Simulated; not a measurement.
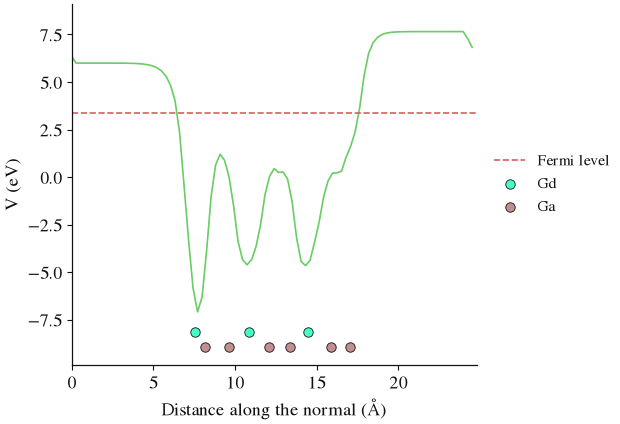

Write a caption with the findings.

Plane-averaged electrostatic potential energy of an electron across the slab; circles at the bottom mark the heights of the atoms. System: a (100) slab cut from GdGa2 (P6/mmm), ended by Ga above and Gd below, 9 atoms in the cell. Method: DFT PBE+U, scalar-relativistic, plane waves, PAW, Ueff = 6 eV on Gd f, spin-polarised, 7×7×1 k mesh, 420 eV cutoff.

The work function is 4.30 eV at the right face and 2.65 eV at the left. The vacuum level is 1.66 eV higher at the right than at the left, so the slab carries a dipole along its normal; the ramp in the vacuum, at or near the edge of the plot, is the dipole correction that keeps each side flat. The outermost atoms are 9.5 Å apart, which leaves 15.3 Å of vacuum in a cell 24.8 Å high.

The run may have settled in a state above the lowest, so this need not be the ground state. Spin-orbit coupling is left out, which matters for Gd.

Run time: the PBE+U single point behind this (9 atoms in its input) took 2.8 min on 4 threads of AMD EPYC 7B13 (Zen 3), with a peak memory of 4.2 GiB. The host was shared, so the time is rough. The program was a development build.
